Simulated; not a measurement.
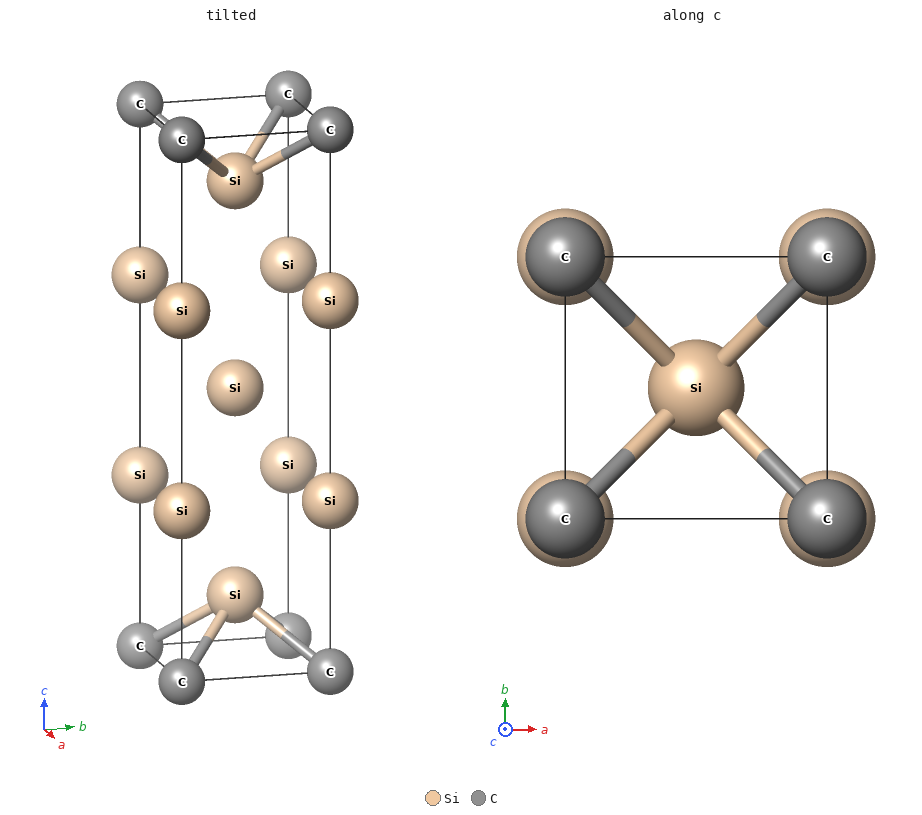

The structure above is drawn in ball-and-stick style and viewed slightly off an axis and along the c axis. Thin lines show the conventional unit cell, with boundary atoms drawn in all their periodic places. Cell: a = 2.76 Å, b = 2.76 Å, c = 9.98 Å, α = 90.00°, β = 90.00°, γ = 90.00°.

The model was built from a structure type filled with these elements by a generator (whether the compound takes this form wasn't checked). Earlier steps of the study, as a rule a relaxation of our own, may have changed the cell and positions, so they can lie some per cent off the listed ones. The program was used for an electronic-structure calculation on it.

Summary of the structure:

Answer. Its composition is Si$_{5}$C. Its lattice is primitive tetragonal, its space group P4/mmm (No. 123). Atoms per cell: 6 (5 Si, 1 C). The neighbours of C are eight Si in a distorted cubic arrangement at about 2.3 Å. Si takes three kinds of site: 2h with four C and one Si (about 2.3 Å to C, 2.4 Å to Si); 2g with no bonds drawn; 1d with no bonds drawn. The contacts within bonding distance build Si2C layers parallel to (001); some Si atoms stand without bonds in the drawing.

Computational set-up: DFT PBE, scalar-relativistic, plane waves, PAW, a basis cut at 420 eV, Brillouin-zone sampling on a 14×14×4 mesh, Gaussian smearing of 0.1 eV, no spin polarisation.

Predict the gap.

Answer. No gap: in this calculation bands cross the Fermi level.

State the Bader charges by element.

Answer. Si -0.03 to +0.75 e; C -1.55 e.

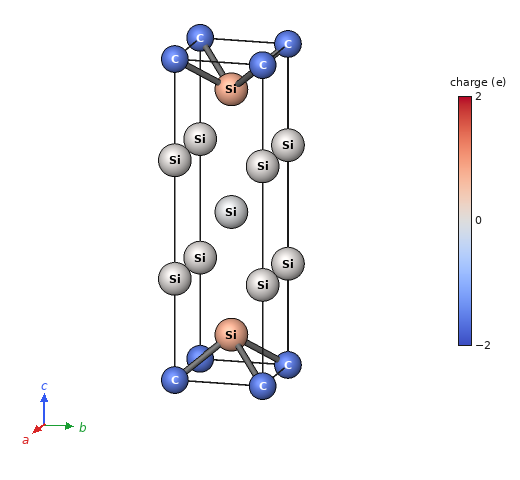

The atoms coloured by those charges. The run's cell of 6 atoms is drawn.

Does the calculation find this structure at rest?

Answer. Yes. The largest force is 0.01 eV/Å. The pressure is 0.0 GPa, close to zero.
